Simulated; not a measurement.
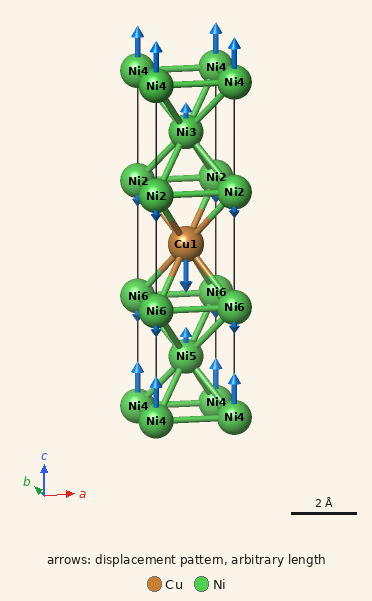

One vibrational mode of a crystal of CuNi5 (a generated structure) at the zone centre. Displacements are drawn as blue arrows; their common scale and sign are arbitrary. A ball-and-stick model of the cell of the calculation, seen slightly off an axis.

All numbers below come from DFT PBE, scalar-relativistic, plane waves, PAW. Settings: plane-wave cutoff 420 eV; k-point mesh 14 × 14 × 4; occupations gaussian; smearing width 0.2 eV; collinear spin.

The frequencies depend somewhat on the k-mesh and the smearing.

**Describe the mode and give its frequency.**

This is the A₂u mode at 158 cm⁻¹, optical level 4 of 10, counted from below, infrared-active by symmetry. The Cu and Ni (2g) sublattices move against the Ni (1a) and Ni (2h) sublattices, along c; the kinetic energy is shared as Ni 58 %, Cu 42 %. In this calculation the crystal has no gap, so free carriers would screen its infrared response.

The PBE phonon run behind this took 13 min (wall time) on 4 threads of Arm Neoverse V1, with a peak memory of 4.4 GiB. Command: `dft run input.yaml --threads 4 --pin off --max-ram 8192MiB --backend cpu --events-out ev --progress --plain --runs-dir out`. The host was shared, so the time is rough. The program was a development build.
